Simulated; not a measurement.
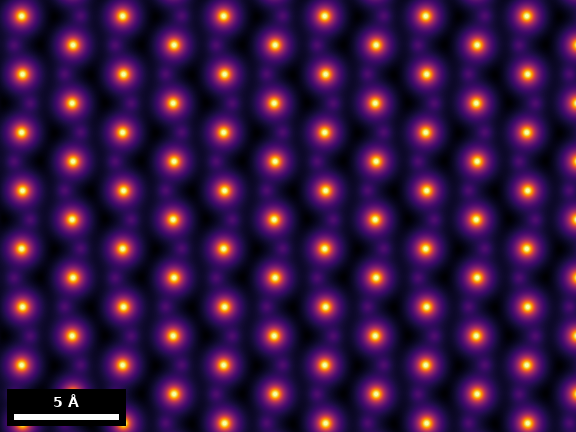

Map of the projected electrostatic potential of TiH (Pnma, No. 62) along [010]. Computed as the sum of neutral-atom potentials (tabulated electron scattering factors, B = 0.3 Å²) projected along the beam and smoothed by 0.25 Å; brighter is more positive. The display is stretched by a gamma of 0.6; percentages refer to the linear signal. Model: coordinates from a relaxation with DFT PBE, scalar-relativistic, plane waves, PAW; the starting structure was generated, so it need not be a known form of this composition.

> What can be read from this image?

The columns repeat on a rectangular net of 4.82 × 5.55 Å (plane group p2gg). The brightest columns hold 1 Ti per repeat; in falling brightness follow 1 H (about 10 %). Brightness is counted from the darkest point of the image. The closest visible columns (Ti and H) are 1.44 Å apart in projection. Along the beam the structure repeats every 2.79 Å (by the cell; the image doesn't show it).

```json
{"column": "Ti", "atoms along the beam per repeat": "1 Ti", "peak brightness": "100 %"}
{"column": "H", "atoms along the beam per repeat": "1 H", "peak brightness": "10 %"}
```

Run time: the PBE cell relaxation behind this (8 atoms in its input) took 5.6 min of wall time on one thread of Intel Xeon at 2.5 GHz (Skylake/Cascade Lake), with a peak memory of 0.66 GiB. The command was `dft run input.yaml --threads 1 --pin off --max-ram 2560MiB --backend cpu --events-out ev --progress --plain --runs-dir out`. The host was shared with other jobs. The program was a development build.
